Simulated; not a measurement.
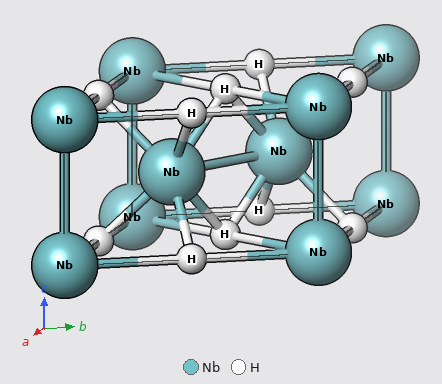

The crystal in a ball-and-stick representation, seen slightly off an axis. Thin lines show the conventional unit cell, with boundary atoms drawn in all their periodic places. Cell: a = 5.02 Å, b = 5.02 Å, c = 2.84 Å, α = 90.00°, β = 90.00°, γ = 120.00°.

The model was built from a structure type filled with these elements by a generator (whether the compound takes this form wasn't checked). Earlier steps of the study may have refined or changed the cell and positions. The program was used for an electronic-structure calculation on it.

Q: What structure is drawn here?

A: Formula: NbH. The structure has P6/mmm (No. 191) symmetry and a primitive hexagonal lattice. It has 6 atoms to the cell (3 Nb, 3 H). The coordination, counted out to bonding distance, is Nb 8 to 11 (mean 10.0) and H 6. Some metal-metal contacts may not be counted.

Results below were computed with DFT PBE, scalar-relativistic, plane waves, PAW; the settings were E_cut = 420 eV, a 12×12×14 sampling of the Brillouin zone, Gaussian smearing of 0.1 eV, no spin polarisation.

Q: What is the band gap, if any?

A: No gap: in this calculation bands cross the Fermi level.

Q: How are the electrons shared out in a Bader analysis?

A: Nb +0.55 to +0.64 e; H -0.61 e.

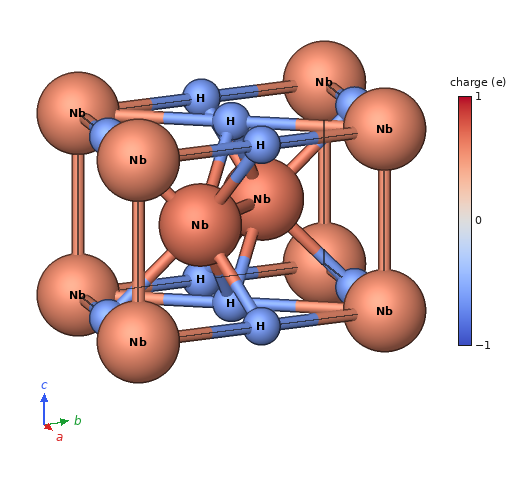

The atoms coloured by those charges. The run's cell of 6 atoms is drawn.

Q: Is this an equilibrium geometry for the method given?

A: Yes. All forces vanish to within 0.01 eV/Å. The pressure is 0.0 GPa, close to zero.

Run time: the PBE single point behind this (6 atoms in its input) needed 78 s on one thread of Arm Neoverse V1, with a peak memory of 0.57 GiB. Launch command: `dft run input.yaml --threads 1 --pin off --max-ram 2048MiB --backend cpu --events-out ev --progress --plain --runs-dir out`. The host was shared, so the time is rough. The program was a development build.
